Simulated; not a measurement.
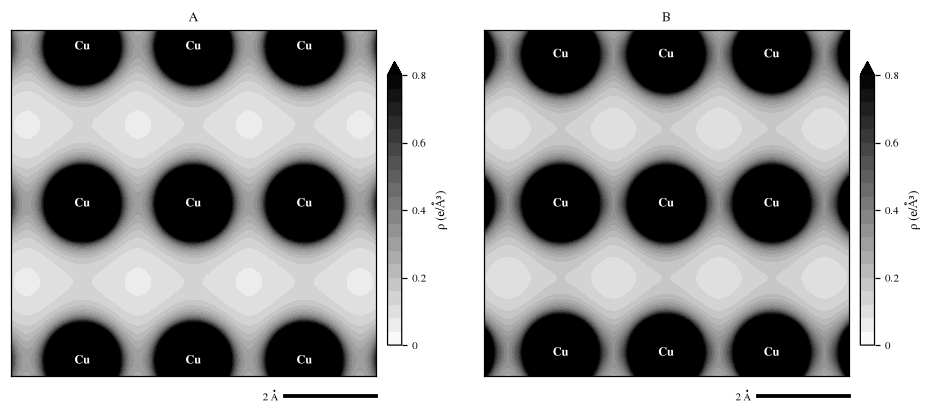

Cu. The valence pseudo-density of two cells that differ in size, on the (110) plane of each (indices in the axes of the calculation cell), at one length scale and on one colour scale: A has 14.7 Å³ an atom and B 12.6.

Level of theory: DFT, PBEsol, plane waves (420 eV) with PAW, scalar-relativistic.

The density is the valence pseudo-density of a PAW calculation; it isn't the true density close to the nuclei.

The larger cell:

```xyz
1
Lattice="2.4505 0.0000 0.0000 0.0000 2.4505 0.0000 0.0000 0.0000 2.4505" Properties=species:S:1:pos:R:3 pbc="T T T"
Cu    0.0000    0.0000    0.0000
```

The smaller cell: a = 2.328 Å, b = 2.328 Å, c = 2.328 Å, α = 90.00°, β = 90.00°, γ = 90.00°.

Question: What does the compression do to the bonding and the properties?

Answer: From the larger cell to the smaller, Cu–Cu goes from 2.45 to 2.33 Å, and the density at its midpoint from 0.3 to 0.35 e/Å³; the pressure goes from −11 to 6 GPa.

Of two timed runs behind this (PBEsol equation of state), the shorter took 0.91 s of wall time and the longer 1.1 s, on 2 threads (processor not recorded). The program was a development build.
